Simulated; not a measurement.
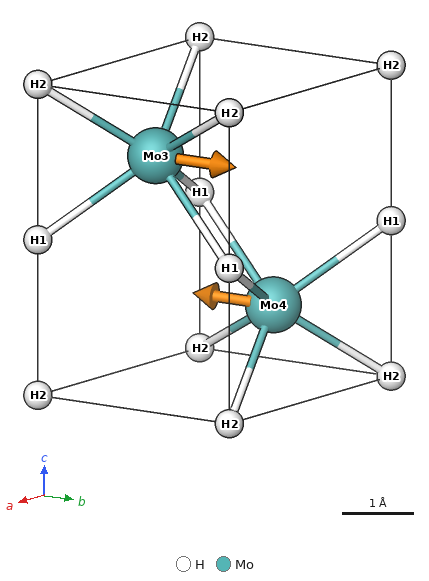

The lowest optical mode of a crystal of MoH (a generated structure), space group P6₃/mmc (No. 194), at the zone centre. Displacements are drawn as orange arrows; their common scale and sign are arbitrary. Style: ball-and-stick. Shown: the cell of the calculation, from a free direction.

These are results of DFT PBE, scalar-relativistic, plane waves, PAW, not measurements. (plane-wave cutoff 420 eV; k-point mesh 18 × 18 × 10; occupations fermi dirac; smearing width 0.15 eV; no spin polarisation)

The frequencies depend somewhat on the k-mesh and the smearing.

Is the structure stable against all modes at this point?

Yes: this softest mode has a real frequency, and so have all others here. That speaks for this wave vector alone: the rest of the zone wasn't checked in this run. This is the E₂g mode (doubly degenerate; one member of the set is drawn) at 169 cm⁻¹, the lowest optical level, Raman-active by symmetry. The H atoms stay at rest; all motion is along b; atoms of one kind move against one another, with no net shift of their sublattice.

Run time: the PBE phonon run behind this took 6.8 min (wall time) on one thread of Intel Xeon at 2.5 GHz (Skylake/Cascade Lake), with a peak memory of 1.8 GiB. The command was `dft run input.yaml --threads 1 --pin off --max-ram 2560MiB --backend cpu --events-out ev --progress --plain --runs-dir out`. The host was shared, so the time is rough. The program was a development build.
